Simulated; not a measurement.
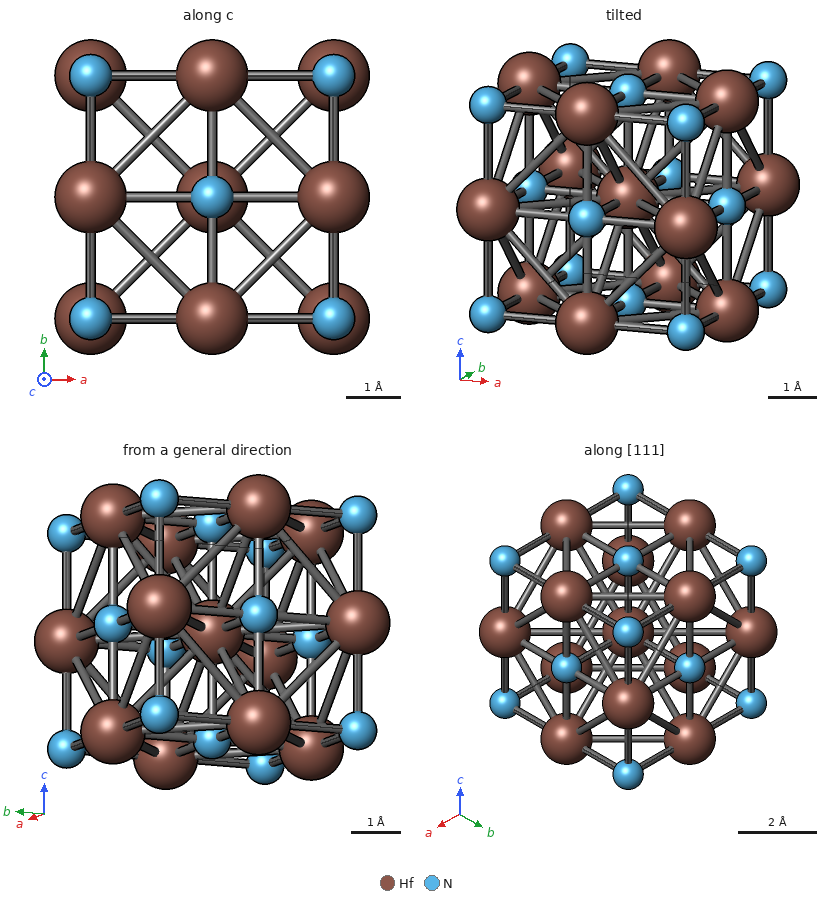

This ball-and-stick model is shown along the c axis, slightly off an axis, from a general direction and along [111]. Lines trace the edges of the conventional unit cell.

**What is the formula unit?**

HfN. The cell holds 4 Hf, 4 N, counting shared atoms by their share.

**Which of the Bravais lattices applies?**

Face-centred cubic.

**State the space group and its number.**

Fm-3m (No. 225), with Hf on 4b and N on 4a.

The structure was taken from a structure type known for this compound. The cell was then set to another volume. It was run through an electronic-structure code as a DFT input.

Cost: the r2SCAN single point behind this (2 atoms in its input) took 3.1 s of wall time on 4 threads of AMD EPYC 7R43 (Zen 3), with a peak memory of 0.44 GiB. The host was shared, so the time is rough. The program was a development build.
